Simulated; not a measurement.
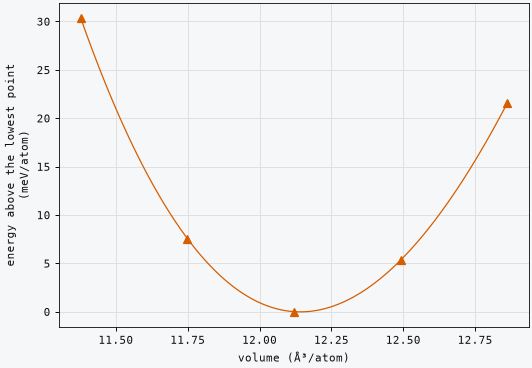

The picture above shows the energy above the lowest point against volume for TbO₂, space group Fm-3m (No. 225) (one of a set of cubic test structures, which need not be the stable phase).

Method: equation of state of a cubic crystal from periodic Kohn-Sham density functional theory without spin, third-order Birch-Murnaghan fit to the free energies; pressure of the converged LAPW basis (development build). Level: r2SCAN.

| setting | value |
| --- | --- |
| structure type | fluorite |
| atoms in cell | 3 |
| space group number | 225 |
| lattice centring | face-centred primitive |
| k mesh | 11×11×11 |
| occupation method | Fermi–Dirac |
| occupation width | 0.1 eV |
| datasets | all-electron LAPW |
| density tolerance | 1e−09 eV |
| bands | 33 |
| nucleus | point |
| search for lower states | default |

From this curve and the settings, what does the calculation give for the pressure at the same points?

The pressure falls from 13.5 GPa at volume 11.38 Å³/atom to −9.1 GPa at 12.86 Å³/atom, and changes sign near 12.14 Å³/atom.

```json
{"volume (Å³/atom)": "11.38", "pressure (GPa)": "13.5"}
{"volume (Å³/atom)": "11.75", "pressure (GPa)": "6.4"}
{"volume (Å³/atom)": "12.12", "pressure (GPa)": "0.3"}
{"volume (Å³/atom)": "12.49", "pressure (GPa)": "-4.8"}
{"volume (Å³/atom)": "12.86", "pressure (GPa)": "-9.1"}
```

Limits of the calculation: open f shell treated without spin; open f shell, state may not be the lowest.
